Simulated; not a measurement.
ThSiO4: several calculations on one system

## 1. Relaxation

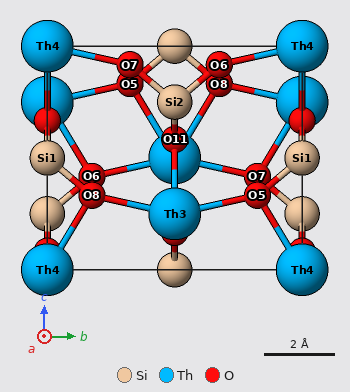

A crystal of ThSiO4 (built on the zircon type), before the relaxation. Style: ball-and-stick. Shown: the conventional cell (2 times the calculation's cell), along the a axis. Lengths and directions refer to the drawn axes.

Case: volume × 1.040.

The calculation used DFT PBE, scalar-relativistic, plane waves, PAW.

Input
```yaml
crystal:
  lattice:
    - [-3.6524773715, 3.6524773715, 3.2056831934]
    - [3.6524773715, -3.6524773715, 3.2056831934]
    - [3.6524773715, 3.6524773715, -3.2056831934]
  atoms:
    - { symbol: Si, position: [0.5, 0.5, 0.0] }
    - { symbol: Si, position: [0.25, 0.75, 0.5] }
    - { symbol: Th, position: [0.75, 0.25, 0.5] }
    - { symbol: Th, position: [0.0, 0.0, 0.0] }
    - { symbol: O, position: [0.1576382864, 0.3328527218, 0.8247855646] }
    - { symbol: O, position: [0.5923617136, 0.9171472782, 0.6752144354] }
    - { symbol: O, position: [0.2419328428, 0.9171472782, 0.3247855646] }
    - { symbol: O, position: [0.5080671572, 0.3328527218, 0.1752144354] }
    - { symbol: O, position: [0.6671472782, 0.8423617136, 0.1752144354] }
    - { symbol: O, position: [0.0828527218, 0.7580671572, 0.6752144354] }
    - { symbol: O, position: [0.0828527218, 0.4076382864, 0.3247855646] }
    - { symbol: O, position: [0.6671472782, 0.4919328428, 0.8247855646] }
basis:
  ecutwfc: 420
  ecutrho_ratio: 4
kpoints:
  mp_grid: { grid: [4, 4, 4] }
hamiltonian:
  xc: pbe
scf:
  occupations: { method: gaussian, width: 0.05 }
output:
  forces: true
  stress: true
  eigenvalues: true
relax:
  f_tol: 0.01
  max_steps: 40
  cell: { stress_tol: 0.1, fix: [volume] }
```

> Where does the relaxation end?

After 3 accepted moves (4 points after the start) the energy has fallen by 8.1 meV per cell of the calculation. Largest force component: 0.17 eV/Å at the start, 0.0032 eV/Å at the end. Pressure: −6.18 GPa at the start and −5.44 GPa at the end. The SCF was repeated once at an unchanged geometry on a basis and grid sized afresh for the cell, which shifted the energy by 0.6 meV per cell of the calculation at most. The largest moves relative to the cell, 0.010 Å, are those of 8 atoms (O5, O6, O7, O8 and others). O7 goes along [0 2 1]. Th and Si stay in place. The drawn cell changes at constant volume: a = b 7.305 → 7.321 Å (+0.2 %), c 6.411 → 6.384 Å (−0.4 %). Near-neighbour distances that change, for instance: Th3–O10 2.488 → 2.474 Å, Th3–O12 2.431 → 2.444 Å, Si1–O12 1.669 → 1.664 Å. The space group stays I4_1/amd (No. 141). The run took roughly 28 core-seconds on a shared host.

Final geometry:

```
Si Th O
1.0
    -3.66036    3.66036    3.19188
     3.66036   -3.66036    3.19188
     3.66036    3.66036   -3.19188
Si Th O
2 2 8
Direct
  0.50000 0.50000 0.00000
  0.25000 0.75000 0.50000
  0.75000 0.25000 0.50000
  0.00000 0.00000 0.00000
  0.15821 0.33217 0.82604
  0.59179 0.91783 0.67396
  0.24386 0.91783 0.32604
  0.50614 0.33217 0.17396
  0.66783 0.84179 0.17396
  0.08217 0.75614 0.67396
  0.08217 0.40821 0.32604
  0.66783 0.49386 0.82604
```

## 2. Relaxation

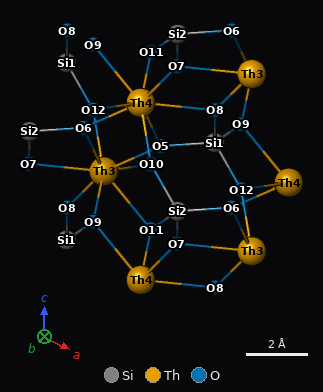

This is the input geometry for a relaxation of solid ThSiO4 (built on the zircon type) (coarse preliminary run). The picture is a ball-and-stick view of the atoms within 5.0 Å of the atom that moves most (axes of the cell of the calculation), seen along the b axis.

Level of theory: DFT PBE, scalar-relativistic, plane waves, PAW.

Input file:
```yaml
crystal:
  lattice:
    - [-3.632552814, 3.632552814, 3.2889998496]
    - [3.632552814, -3.632552814, 3.2889998496]
    - [3.632552814, 3.632552814, -3.2889998496]
  atoms:
    - { symbol: Si, position: [0.5, 0.5, 0.0] }
    - { symbol: Si, position: [0.25, 0.75, 0.5] }
    - { symbol: Th, position: [0.75, 0.25, 0.5] }
    - { symbol: Th, position: [0.0, 0.0, 0.0] }
    - { symbol: O, position: [0.1361, 0.3201, 0.816] }
    - { symbol: O, position: [0.6139, 0.9299, 0.684] }
    - { symbol: O, position: [0.2459, 0.9299, 0.316] }
    - { symbol: O, position: [0.5041, 0.3201, 0.184] }
    - { symbol: O, position: [0.6799, 0.8639, 0.184] }
    - { symbol: O, position: [0.0701, 0.7541, 0.684] }
    - { symbol: O, position: [0.0701, 0.3861, 0.316] }
    - { symbol: O, position: [0.6799, 0.4959, 0.816] }
basis:
  ecutwfc: 420
  ecutrho_ratio: 4
kpoints:
  mp_grid: { grid: [4, 4, 4] }
hamiltonian:
  xc: pbe
scf:
  occupations: { method: gaussian, width: 0.05 }
output:
  forces: true
  stress: true
  eigenvalues: true
relax:
  f_tol: 0.04
  max_steps: 40
  cell: { stress_tol: 0.4, fix: [volume] }
```

Q: What does the optimiser find from here?

A: The energy falls by 142 meV per atom in 4 accepted moves (6 points after the start). The largest force component goes from 2.5 to 0.0088 eV/Å. The pressure goes from −11.34 to −7.08 GPa. The SCF was repeated twice at an unchanged geometry on a basis and grid sized afresh for the cell, which shifted the energy by 0.4 meV per atom at most. The largest moves relative to the cell, 0.11 Å, are those of 8 atoms (O5, O6, O7, O8 and others). O5 goes along [2 1 1]. Th and Si stay in place. The drawn cell changes at constant volume: a = b = c 6.100 → 6.114 Å (+0.2 %), α 106.9° → 105.9°, β 106.9° → 105.9°, γ 114.7° → 117.0°. Near-neighbour distances that change, for instance: Th3–O12 2.342 → 2.467 Å, Si1–O12 1.785 → 1.668 Å, Th3–O10 2.494 → 2.472 Å. Among the angles between lasting bonds that change: O5–Si1–O8 97.0° → 99.6°, Th3–O12–Th4 111.1° → 108.9°, Si1–O12–Th3 149.8° → 152.0°. The space group stays I4_1/amd (No. 141). The run took of the order of 40 core-seconds on a shared host.

Final geometry:

```
CELL_PARAMETERS angstrom
-3.68559 3.68559 3.19503
3.68559 -3.68559 3.19503
3.68559 3.68559 -3.19503
ATOMIC_POSITIONS crystal
Si 0.50000 0.50000 0.00000
Si 0.25000 0.75000 0.50000
Th 0.75000 0.25000 0.50000
Th 0.00000 0.00000 0.00000
O 0.15859 0.33144 0.82715
O 0.59141 0.91856 0.67285
O 0.24572 0.91856 0.32715
O 0.50428 0.33144 0.17285
O 0.66856 0.84141 0.17285
O 0.08144 0.75428 0.67285
O 0.08144 0.40859 0.32715
O 0.66856 0.49572 0.82715
```

The end point in the same view:

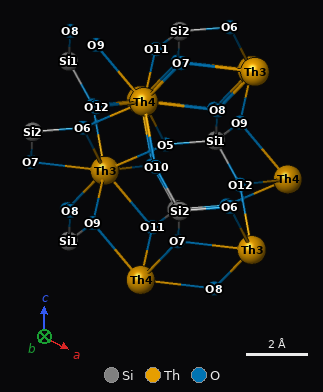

## 3. A change

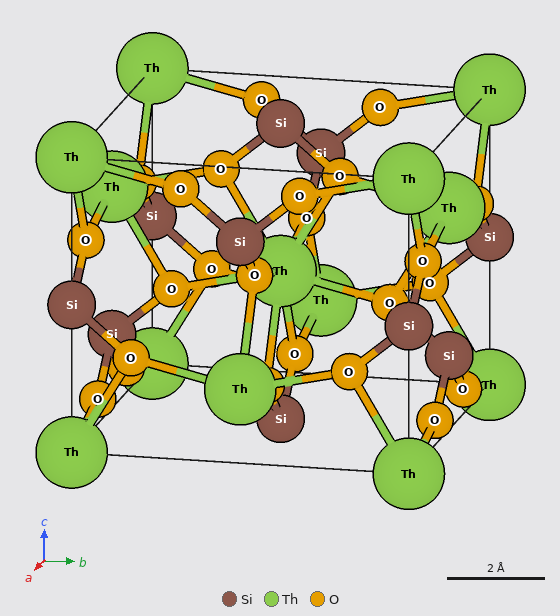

The starting point is a crystal of ThSiO4 (built on the zircon type). Style: ball-and-stick. Shown: the conventional cell (2 times the calculation's cell), slightly off an axis. Lengths and directions refer to the drawn axes.

Method: DFT PBE, scalar-relativistic, plane waves, PAW. Set-up: plane-wave cutoff 420 eV; k-point mesh 4 × 4 × 4; occupations gaussian; smearing width 0.05 eV; no spin polarisation.

Change: The cell is strained by +0.5 % along [1 −1 0], −0.5 % along [1 1 0], none along the third axis (volume 0.0 %), the atoms keeping their fractional coordinates. No relaxation follows.

Question: What is the effect?

Answer: The energy changes by less than 1 meV per atom. Pressure: 0.0 GPa before, 0.0 GPa after. The principal stresses (compression positive) are 0.3 GPa along [1 1 0], −0.2 GPa along [1 −1 0], none along the third axis. The largest forces, 0.02 eV/Å, act on 8 O atoms of the calculation's cell. The space group (tolerance 0.01 Å) goes from I4_1/amd (No. 141) to Fddd (No. 70).
